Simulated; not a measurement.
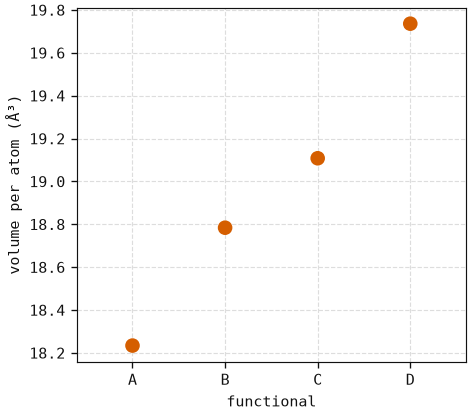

The picture above shows the volume per atom by functional for SnO. The labels are replaced by letters. In alphabetical order the cases are: LDA; PBE; PBEsol; r2SCAN.

Computed with an electronic-structure code: relaxed lattice of one prototype by several density functionals, zero stress, symmetry kept, spin-unpolarised plane waves.

- prototype: h-MgO (five-fold)
- atoms in cell: 4
- periodic directions: 3

Which letter stands for which functional?

Answer. A: LDA (18.2 Å³); B: PBEsol (18.8 Å³); C: r2SCAN (19.1 Å³); D: PBE (19.7 Å³).

Timing: 4 timed runs behind this (inputs of 4 atoms) took 7 to 51 s of wall time each, on 2 threads (processor not recorded). The program was a development build.
